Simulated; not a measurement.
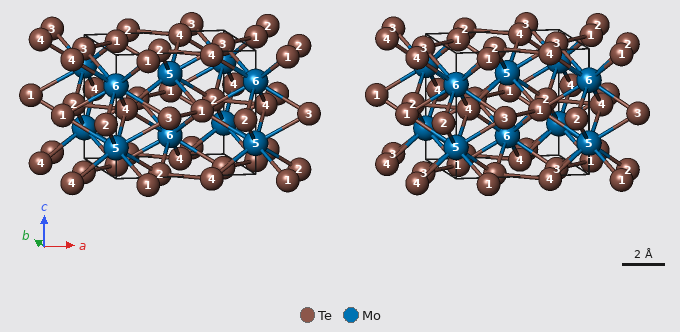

Two geometries of crystalline Te₂Mo (a generated structure, set up in I4/mcm), drawn at one scale. One is the start of a relaxation, the other its converged end. Style: ball-and-stick. Shown: the conventional cell (2 times the calculation's cell), slightly off an axis. Lengths and directions refer to the drawn axes.

Level of theory: DFT, PAW plane waves, PBE. Set-up: plane-wave cutoff 420 eV; k-point mesh 7 × 7 × 7; occupations gaussian; smearing width 0.1549 eV; no spin polarisation; cell and atoms relaxed; at most 80 steps.

Q: Which one is relaxed?

A: The right one is the relaxed one. The start is a swapped structure. After 4 accepted moves (5 points after the start) the energy has fallen by 134 meV per atom. Largest force component: 1 eV/Å at the start, 0.0068 eV/Å at the end. The pressure goes from −6.68 to −0.01 GPa. The SCF was repeated once at an unchanged geometry on a basis and grid sized afresh for the cell, which shifted the energy by 0.4 meV per atom at most. The largest moves relative to the cell, 0.17 Å, are those of Te1, Te2, Te3 and Te4. Te3 goes along [−1 −1 0]. Mo stays in place. The drawn cell changes as follows: a = b 6.963 → 6.635 Å (−4.7 %), c 6.083 → 6.174 Å (+1.5 %); the volume changes by −7.8 %. Near-neighbour distances that change, for instance: Te1–Te3 2.985 → 3.177 Å, Te1–Mo5 3.052 → 2.909 Å, Mo5–Mo6 3.041 → 3.087 Å. Among the angles between lasting bonds that change: Mo5–Te1–Mo5 143.0° → 149.8°, Mo5–Te1–Mo6 59.8° → 64.1°, Te3–Te1–Mo5 108.5° → 105.1°. The space group stays I4/mcm (No. 140). The run took 2.4 min on 2 threads of Arm Neoverse N1, on a shared host, peak memory 0.64 GiB.
